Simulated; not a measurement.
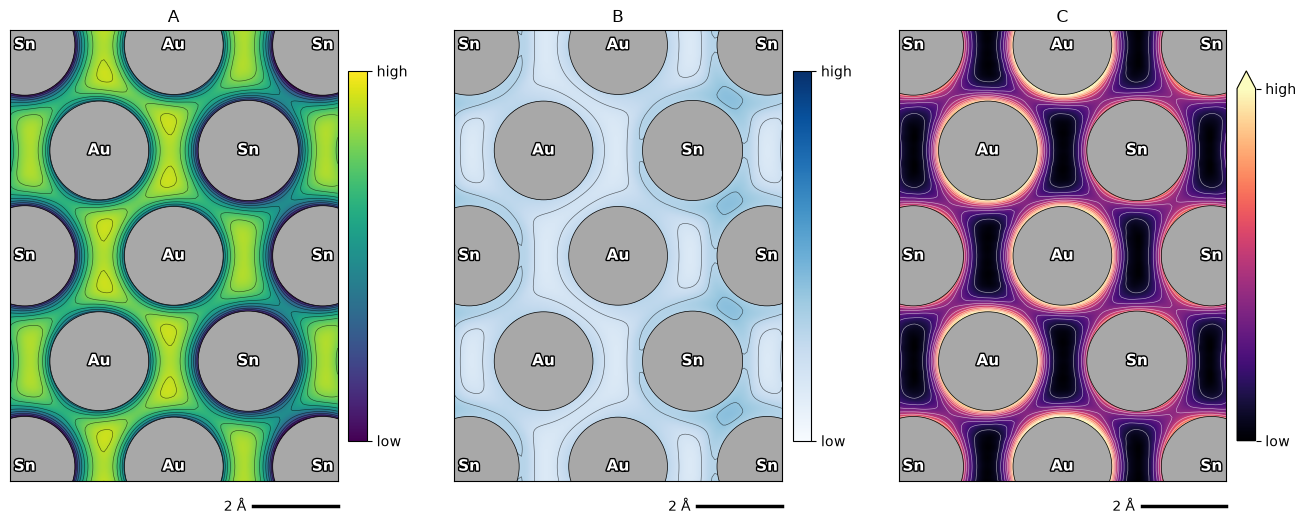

SnAu: 3 fields on the (110) plane of the conventional cell, with unlabelled colour scales. Grey discs cover the atomic cores.

Space group Fd-3m; started from the NaTl (B32)_227 prototype, which need not be the ambient phase.

Computed with an electronic-structure code, DFT r2SCAN, scalar-relativistic, plane waves, PAW.

Which field does each panel show? The fields are: electron localisation function, electrostatic potential energy of an electron and valence pseudo-density.

Answer. Panel A: electrostatic potential energy of an electron (low next to the atoms, rising into the space between them). Panel B: electron localisation function. Panel C: valence pseudo-density. From the grid: Sn–Sn (3.05 Å): ρ is about 0.22 e/Å³ halfway; the ELF is about 0.40 at the midpoint. Sn–Au (3.05 Å): ρ at the midpoint is about 0.22 e/Å³; the ELF is about 0.30 at the midpoint (no shared electron pair shows on this line).

Cost: the r2SCAN cell relaxation behind this (4 atoms in its input) took 2.5 min (wall time) on one thread of Arm Neoverse V2, with a peak memory of 0.79 GiB. The host was shared, and the program was a development build.
